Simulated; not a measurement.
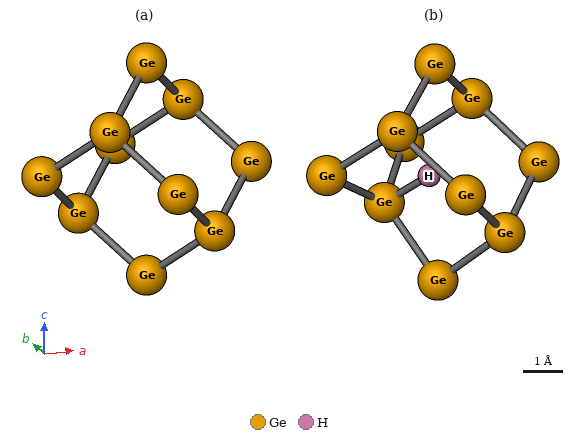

Left: perfect Ge. Right: the same region with one point defect, after relaxing the atoms in a supercell of 64 sites. Style: ball-and-stick. Shown: the atoms within 3.3 Å of one point, slightly off an axis.

These are results of DFT, PBEsol, PAW, plane waves, not measurements. Set-up: plane-wave cutoff 420 eV; k-point mesh 1 × 1 × 1; mesh shifted by (0.25, 0.25, 0.25); collinear spin. Fermi-Dirac smearing of 0.01 eV. A uniform background neutralises the charged cell. The axes drawn are those of the host's conventional cell.

Which defect is it?

Answer. An extra hydrogen atom is put between the host's atoms (an interstitial).

The charge state of the cell is +2.

What does the relaxation do around it?

Answer. The H atom starts at a place that has, in the undisturbed host, about 10 Ge at 2.46 to 2.84 Å around it and ends with 1 Ge at 1.64 Å. Of the host's atoms, a germanium atom moves furthest from its site, by 0.61 Å. The H atom itself moves about 0.24 Å from where it was put, the exact value depending on how a shift of the host is counted. The cell ends without a net magnetic moment.

Limits of the set-up: the cell is charged, on a uniform background, and energies carry no finite-size correction.

Cost: the PBEsol relaxation behind this (65 atoms in its input) took 19 s on one NVIDIA GB200 GPU, with 8 threads of Arm Neoverse V2. The command was `dft run in.yaml --threads 8 --pin off --max-ram 118750MiB --runs-dir r --events-out ev --progress --plain --backend cuda --devices 0, --max-vram 170GiB`. The machine was shared with other jobs. The program was a development build.
